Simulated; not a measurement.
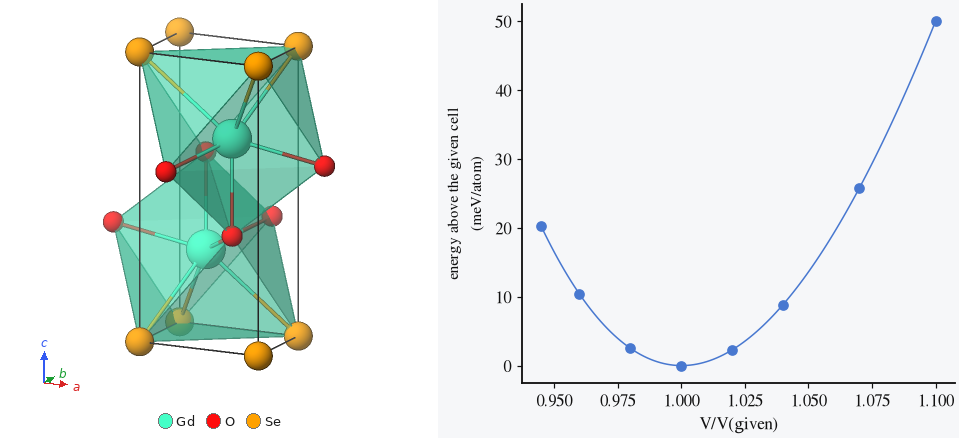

The picture above shows the energy above the given cell against V/V(given) for Gd₂SeO₂, space group P-3m1 (No. 164) (cell built by us, not taken from a database). The conventional cell is drawn beside the plot.

The given structure:
```
CELL_PARAMETERS angstrom
3.91547 0.00000 0.00000
-1.95773 3.39089 0.00000
0.00000 0.00000 6.92701
ATOMIC_POSITIONS crystal
Gd 0.33333 0.66667 0.28964
Gd 0.66667 0.33333 0.71036
O 0.33333 0.66667 0.62570
O 0.66667 0.33333 0.37430
Se 0.00000 0.00000 0.00000
```

Method: plane-wave density functional theory, PAW datasets, Gaussian smearing 0.05 eV: equation of state, the given cell scaled in volume with shape and atoms relaxed at each volume; third-order Birch-Murnaghan fit. Level: PBE, collinear spin. Hubbard U_eff: Gd 6 eV. The state reached is ferromagnetic.

```tsv
setting	value
PAW set	soft_2
wave cutoff	420 eV
k mesh	6×6×4
symmetry use	detected
```

V(given) is 18.39 Å³/atom.

This calculation gives: equilibrium volume 18.40 Å³/atom and bulk modulus 104 GPa.

Now Se is replaced by S on all its sites, which gives Gd₂SO₂ in the same structure. What happens?

The equilibrium volume falls from 18.40 to 17.48 Å³/atom (−5.0 %) and the bulk modulus rises from 104 to 112 GPa (+7.7 %).

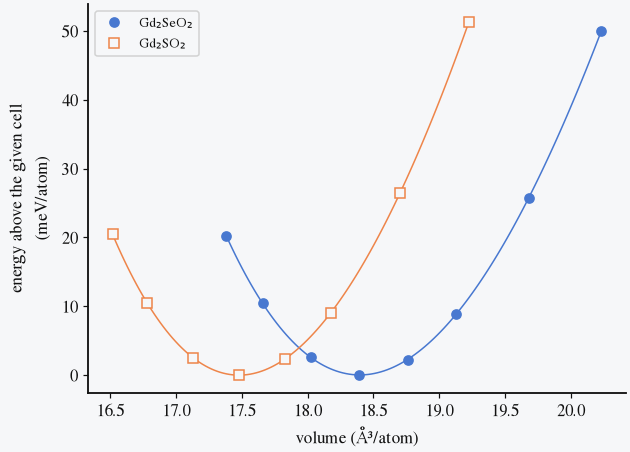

The two results together.

For both, limits of the calculation: another magnetic order tried lies slightly lower; not tested for a lower state; state of the open shells carried from another run.

V0 and the bulk modulus come from third-order Birch–Murnaghan fits.

Timing: 16 of the runs behind this (inputs of 5 atoms) took 13 to 36 s of wall time each (median 24 s), on 4 threads of Arm Neoverse V1 or Arm Neoverse V2. Launch command: `dft run input.yaml --threads 4 --pin off --max-ram 8192MiB --backend cpu --events-out ev --progress --plain --runs-dir out`. The hosts were shared, and the program was a development build.
